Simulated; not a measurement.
A structure file:

Space group R-3m:H (No. 166). a = 3.964 Å, b = 3.964 Å, c = 19.870 Å, α = 90.00°, β = 90.00°, γ = 120.00°
```csv
atom,site,symmetry,x,y,z
Na,3b,-3m,0.3333,0.6667,0.1667
Yb,3a,-3m,0.0000,0.0000,0.0000
S,6c,3m,0.0000,0.0000,0.2585
```

> Summarise the structure in words.

Formula: NaYbS$_{2}$. It is rhombohedral (trigonal R), space group R-3m (No. 166). Type of structure: α-NaFeO₂ type. The cell holds 12 atoms (3 Na, 3 Yb, 6 S), Z = 3. Each Na has six S in a distorted octahedral arrangement at 2.93 Å. Each Yb atom is coordinated by six S in an octahedral arrangement at 2.73 Å. S bonds to three Na and three Yb in a distorted octahedral arrangement (2.93 Å to Na, 2.73 Å to Yb). With all bonds counted the structure is a three-dimensional framework. Leaving out the bonds to Na, what remains is YbS2 layers parallel to (001).

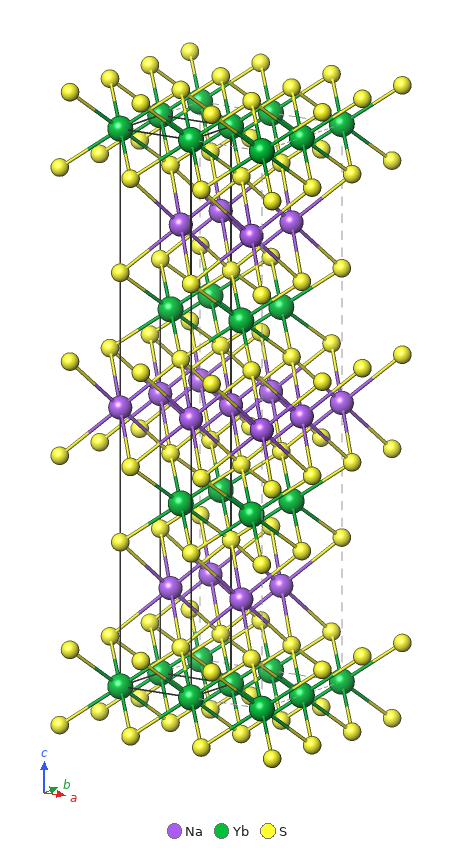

Ball-and-stick model, viewed slightly off an axis. The conventional unit cell (solid box) is repeated to 2×2×1 cells. Some atoms of the next cells are drawn as well. Colours: sodium purple, ytterbium green, sulfur yellow.

Its origin is a structure type known for this compound. Earlier steps of the study, as a rule a relaxation of our own, may have changed the cell and positions, so they can lie some per cent off the listed ones. It was run through an electronic-structure code as a DFT input.

A run of the PBE single point behind this (8 atoms in its input) took 36 s (wall time) on 4 threads of Arm Neoverse V2, with a peak memory of 1.8 GiB. The command was `dft run input.yaml --threads 4 --pin off --max-ram 7168MiB --backend cpu --events-out ev --progress --plain --runs-dir out`. The host was shared, and the program was a development build.
